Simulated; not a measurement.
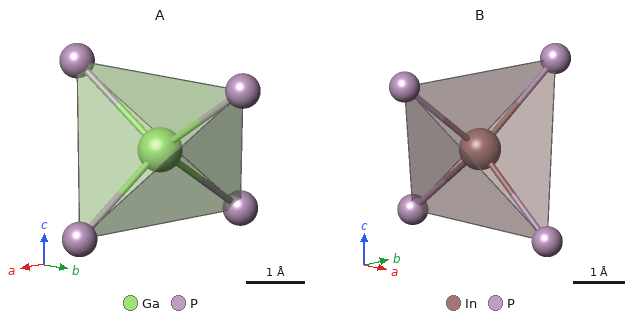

Coordination polyhedra in InGaP₂ (P-4m2). Shape measures S are computed against regular polyhedra or, for capped shapes, the nearer of the equal-edge and equal-bond forms. Geometry: the structure of a calculation's input, shown in its standard cell. It was generated, so it need not be a known form of this composition.

Q: Name each polyhedron.

A: A. GaP4: a slightly distorted tetrahedron (coordination number 4, S = 0.14; next best see-saw, S = 8.4); mean bond 2.39 Å.
B. InP4: a slightly distorted tetrahedron (coordination number 4, S = 0.19; next best see-saw, S = 9.1); mean bond 2.53 Å.

The HSE06 single point behind this (4 atoms in its input) took 11 s of wall time on 4 threads (processor not recorded). The program was a development build.
